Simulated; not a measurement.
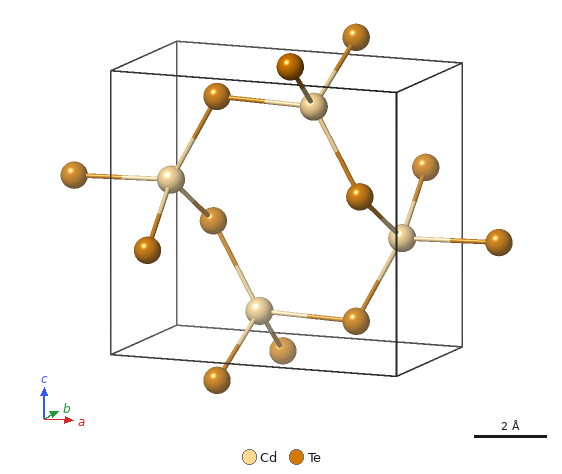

This ball-and-stick model is shown slightly off an axis. The wireframe shows the simulation cell. A few atoms beyond the faces are included.

```xyz
8
Lattice="8.6097 0.0000 0.0000 0.0000 4.8142 0.0000 0.0000 0.0000 8.0513" Properties=species:S:1:pos:R:3 pbc="T T T"
Cd    7.2936    3.6107    3.1993
Cd    5.6210    1.2036    7.2250
Cd    2.9887    3.6107    0.8263
Cd    1.3161    1.2036    4.8519
Te    7.0090    1.2036    4.7686
Te    5.9056    3.6107    0.7429
Te    2.7041    1.2036    7.3083
Te    1.6008    3.6107    3.2827
```

Run with DFT PBE, scalar-relativistic, plane waves, PAW and these settings: an energy cutoff of 420 eV, the zone sampled with 4×6×4 points, Gaussian smearing of 0.02 eV, no spin polarisation.

Predict the Bader charges.

Answer. Cd +0.54 e; Te -0.54 e.

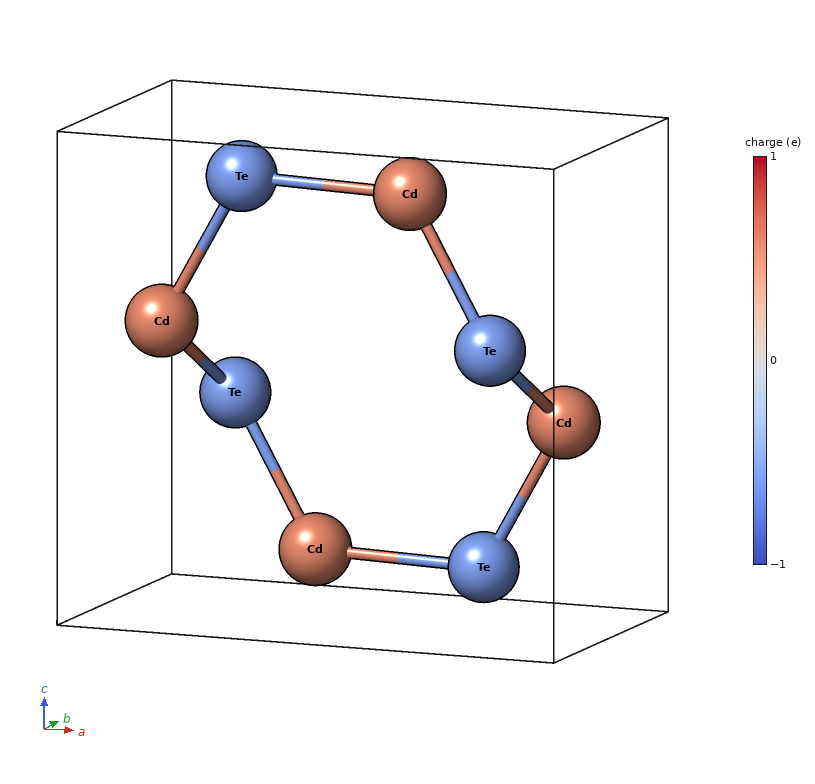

The atoms coloured by those charges.

The cell started as a structure type filled with these elements by a generator (whether the compound takes this form wasn't checked). Earlier steps of the study may have refined or changed the cell and positions. The program was used for an electronic-structure calculation on it.

The PBE single point behind this (8 atoms in its input) took 98 s of wall time on 4 threads of Arm Neoverse V2, with a peak memory of 2.8 GiB. The command was `dft run input.yaml --threads 4 --pin off --max-ram 8192MiB --backend cpu --events-out ev --progress --plain --runs-dir out`. The host was shared, so the time is rough. The program was a development build.
